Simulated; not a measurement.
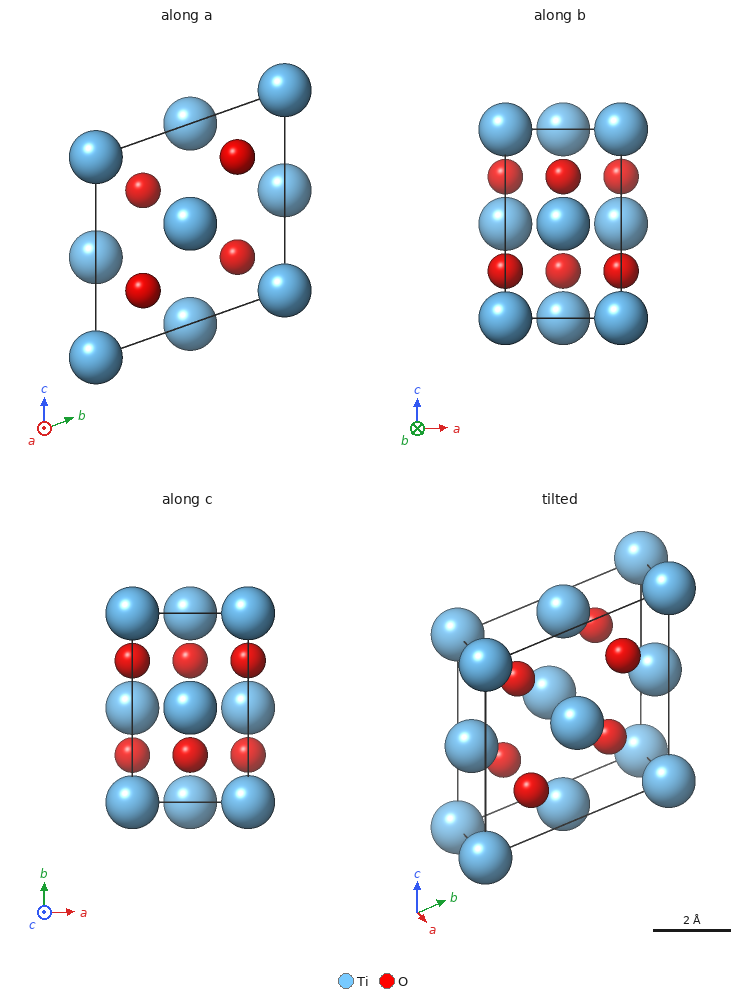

This spheres-only model is shown along the a axis, along the b axis, along the c axis and slightly off an axis. The frame is the unit cell; atoms at its boundary are shown with their periodic copies.

Lattice parameters: a = 3.0299 Å, b = 5.2415 Å, c = 5.2415 Å, α = 70.479°, β = 89.878°, γ = 89.878°.

### Set out the cell and atoms as a CIF in P1 with every atom of the cell.

```cif
data_structure
_symmetry_space_group_name_H-M 'P 1'
_symmetry_Int_Tables_number 1
_cell_length_a 3.0299
_cell_length_b 5.2415
_cell_length_c 5.2415
_cell_angle_alpha 70.479
_cell_angle_beta 89.878
_cell_angle_gamma 89.878
_cell_volume 78.45
loop_
_atom_site_label
_atom_site_type_symbol
_atom_site_fract_x
_atom_site_fract_y
_atom_site_fract_z
_atom_site_occupancy
Ti1 Ti 0.0000 0.0000 0.0000 1
Ti2 Ti 0.5000 0.0000 0.5000 1
Ti3 Ti 0.5000 0.5000 0.0000 1
Ti4 Ti 0.0000 0.5000 0.5000 1
O1 O 0.0000 0.2500 0.2500 1
O2 O 0.5000 0.2500 0.7500 1
O3 O 0.5000 0.7500 0.2500 1
O4 O 0.0000 0.7500 0.7500 1
```

It goes back to a textbook structure type filled with these elements (whether it is the usual form wasn't checked). Earlier steps of the study may have refined or changed the cell and positions. The program was used for an electronic-structure calculation on it.

Time and hardware: a run of the PBE single point behind this (8 atoms in its input) took 10 s on one thread of Intel Xeon 6975P-C (Granite Rapids), with a peak memory of 0.52 GiB. The command was `dft run input.yaml --threads 1 --pin off --max-ram 2560MiB --backend cpu --events-out ev --progress --plain --runs-dir out`. The host was shared, so the time is rough. The program was a development build.
